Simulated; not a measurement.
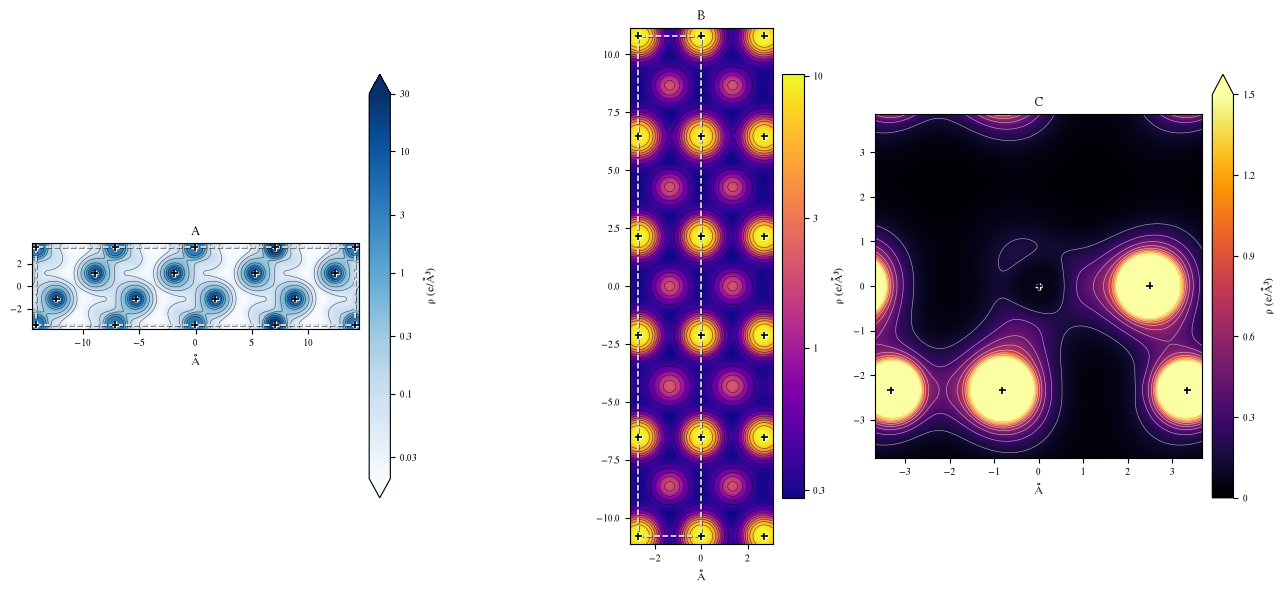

The valence pseudo-density of 3 systems, each on a plane through atoms (crosses mark nuclei in the plane).

These are results of DFT PBE, scalar-relativistic, plane waves, PAW, not measurements.

System 1: Al₅GaAs₆, the (11̄0) plane of the conventional cell. Space group P31m; a structure generated by program, which may or may not match a known phase.

```
CELL_PARAMETERS angstrom
7.00282 0.00000 0.00000
-3.50141 6.06462 0.00000
0.00000 0.00000 6.64815
ATOMIC_POSITIONS crystal
Al 0.33363 0.33363 0.99941
Al 0.00000 0.66637 0.99941
Al 0.66637 0.00000 0.99941
Al 0.66667 0.33333 0.49995
Al 0.33333 0.66667 0.49995
Ga 0.00000 0.00000 0.50057
As 0.33414 0.33414 0.37378
As 0.00000 0.66586 0.37378
As 0.66586 0.00000 0.37378
As 0.66667 0.33333 0.87400
As 0.33333 0.66667 0.87400
As 0.00000 0.00000 0.87598
```

System 2: HfZr₃Te₈, the (110) plane of the conventional cell. Space group P-3m1; a structure generated by program, which may or may not match a known phase.

System 3: IrRu₄, the (100) plane of the conventional cell. Space group P6₃/mmc; a structure generated by program, which may or may not match a known phase; computed without spin polarisation.

```
Ru Ir
1.0
     2.72697    0.00000    0.00000
    -1.36349    2.36163    0.00000
     0.00000    0.00000   21.59193
Ru Ir
8 2
Cartesian
  0.0000 1.5744 13.9972
  0.0000 1.5744 18.3907
  0.0000 1.5744 1.0748
  0.0000 1.5744 9.7211
  1.3635 0.7872 20.5171
  1.3635 0.7872 3.2012
  1.3635 0.7872 7.5947
  1.3635 0.7872 11.8708
  0.0000 1.5744 5.3980
  1.3635 0.7872 16.1939
```

> Which map belongs to which system?

Panel A is system 2, HfZr₃Te₈: the plane holds Zr, Hf and Te. Hf–Te (2.90 Å): ρ at the midpoint is about 0.35 e/Å³. Panel B is system 3, IrRu₄: the plane holds Ru and Ir. Ir–Ir (2.73 Å): ρ at the midpoint is about 0.44 e/Å³. Panel C is system 1, Al₅GaAs₆: the plane holds Al, Ga and As. Al–As (2.48 Å): ρ is about 0.47 e/Å³ halfway.

Wall time of the runs: PBE cell relaxation (2 runs, 10 to 12 atoms), 22 to 32 s each; PBE single point (12 atoms), 64 s. They ran on 4 threads of various Intel Xeon processors. Launch command: `dft run input.yaml --threads 4 --pin off --max-ram 8192MiB --backend cpu --events-out ev --progress --plain --runs-dir out`. Each time covers all that its run computed. The hosts were shared with other jobs. The program was a development build.
